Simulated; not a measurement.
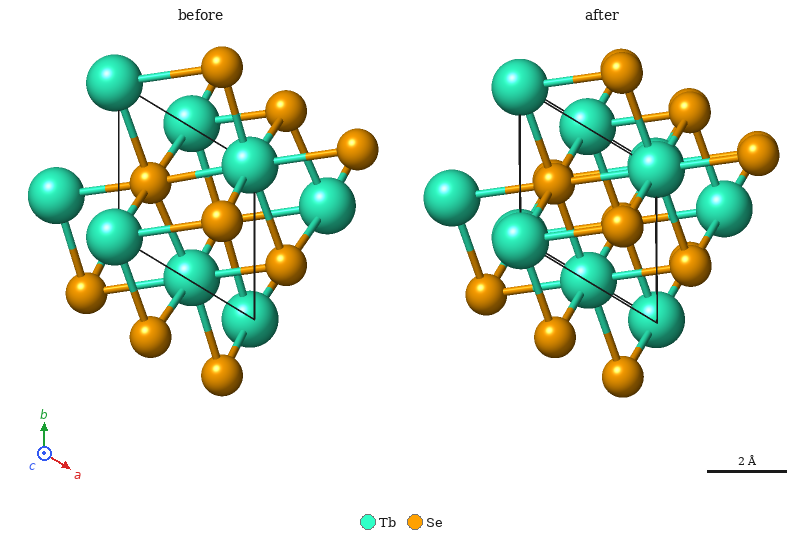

The structure of a crystal of TbSe (a generated structure, set up in P1) (coarse preliminary run) before (left) and after (right) a relaxation, at one scale.

A ball-and-stick model of the cell of the calculation, reduced to other axes, seen along the c axis. Lengths and directions refer to the drawn axes.

Level of theory: DFT PBE, scalar-relativistic, plane waves, PAW; 4f electrons in the core of a trivalent norm-conserving potential.

Input file:
```yaml
crystal:
  lattice:
    - [-2.8724453379, 0.0219897742, -2.8320312658]
    - [-2.8922387806, -2.8494211153, 0.0417832169]
    - [-5.9515037077, 2.9746640449, 3.0166545234]
  atoms:
    - { symbol: Tb, position: [0.5380092065, 0.4731844546, 0.5012630386] }
    - { symbol: Tb, position: [0.967587831, 1.0133417872, 0.0010353865] }
    - { symbol: Se, position: [0.2334954754, 0.2658818582, 0.2559358068] }
    - { symbol: Se, position: [0.7609074871, 0.7475919, 0.7417657681] }
basis:
  ecutwfc: 690
kpoints:
  mp_grid: { grid: [6, 6, 6] }
hamiltonian:
  xc: pbe
  pseudopotentials:
    kind: paw
    paw: { Tb: "pseudopotentials/pbe/nc/lanthanide_3plus/Tb.nc.paw" }
scf:
  occupations: { method: gaussian, width: 0.2 }
  lower_state_search: "off"
output:
  forces: true
  stress: true
  eigenvalues: true
relax:
  adjacent_minimum: "off"
  f_tol: 0.025
  max_steps: 60
  cell: { stress_tol: 0.25 }
```

Command:
```bash
dft run input.yaml --threads 1 --pin off --max-ram 2560MiB --backend cpu --events-out ev --progress --plain --runs-dir out
```

What changed between the two?

Answer. The run was cut off at its time limit before it had confirmed the relaxation, so the last structure need not be the relaxed one. After 2 geometry steps the energy has fallen by 35.2 meV per atom. The largest force component goes from 0.75 to 0.018 eV/Å. Pressure: 0.08 GPa at the start and −0.09 GPa at the end. Tb1 moves most relative to the cell: 0.14 Å along [−3 −2 0]. Largest moves by element: Tb 0.14 Å, Se 0.08 Å. Cell: a 4.034 → 4.056 Å (+0.5 %), b unchanged at 4.060 Å, c 7.220 → 7.180 Å (−0.6 %), α 105.1° → 106.3°, β 91.0° → 90.0°, γ 119.7° → 119.9°. Volume −0.7 %. Among the contacts that change: Tb1–Se3 2.722 → 2.897 Å, Tb2–Se4 3.040 → 2.891 Å, Tb2–Se3 3.012 → 2.893 Å, Tb1–Se3 (another image) 3.000 → 2.892 Å. Among the angles between lasting bonds that change: Se3–Tb2–Se4 96.9° → 91.0°, Se3–Tb1–Se4 174.1° → 180.0°, Se3–Tb1–Se4 85.4° → 90.9°. Within 0.06 Å the space group is P1 at the start and R-3m at the end; at a tighter tolerance small leftover displacements or strains of the cell lower it. Cost: 3.7 min on 1 thread of Intel(R) Xeon(R) Platinum 8375C CPU @ 2.90GHz (Ice Lake), on a shared host, peak memory 0.82 GiB.
